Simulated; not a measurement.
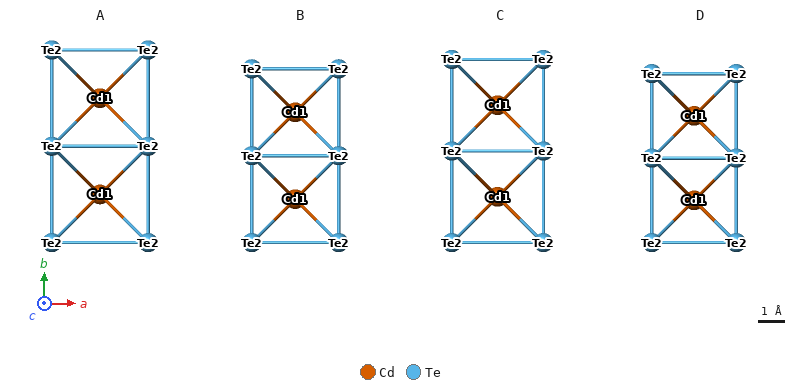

4 geometries from one relaxation of solid CdTe (built on the CuAu (L1_0)_123 type) (coarse preliminary run), in shuffled order. Style: ball-and-stick. Shown: the cell of the calculation, repeated 1 × 2 × 1 with one cell outlined, along the c axis.

Case: CuAu (L1_0) type (P4/mmm, No. 123).

Method: DFT PBE, scalar-relativistic, plane waves, PAW. Settings: plane-wave cutoff 420 eV; k-point mesh 4 × 4 × 4; occupations gaussian; smearing width 0.1 eV; no spin polarisation; cell and atoms relaxed; force threshold 0.04 eV/Å; at most 70 steps.

Q: Order the frames from highest to lowest energy.

A: A, C, B, D. They are steps 0, 1, 2, 5, at +0.576 eV per cell of the calculation, +0.209 eV per cell of the calculation, +41.6 meV per cell of the calculation relative to the last. No atom moves by more than 0.005 Å relative to the cell. The drawn cell changes as follows: a = b 3.809 → 3.341 Å (−12.3 %), c 4.992 → 4.772 Å (−4.4 %); the volume changes by −26.4 %. Near-neighbour distances that change, for instance: Te2–Te2 3.809 → 3.341 Å, Cd1–Te2 3.672 → 3.358 Å. The space group stays P4/mmm (No. 123). Over 4 accepted moves (5 points after the start) the energy falls by 0.576 eV per cell of the calculation. All forces vanish by symmetry, so only the cell relaxes. The pressure goes from −6.45 to 0.03 GPa. At 1 point the geometry stayed and the basis and grid were re-selected for the new cell (energy shift of 2.9 meV per cell of the calculation at most each time).

Limits of the set-up: the k-point mesh is coarse for a cell with partly filled bands.

The PBE cell relaxation behind this (2 atoms in its input) took 9.9 s (wall time) on one thread of Arm Neoverse V2, with a peak memory of 0.33 GiB. The command was `dft run input.yaml --threads 1 --pin off --max-ram 2560MiB --backend cpu --events-out ev --progress --plain --runs-dir out`. The host was shared, and the program was a development build.
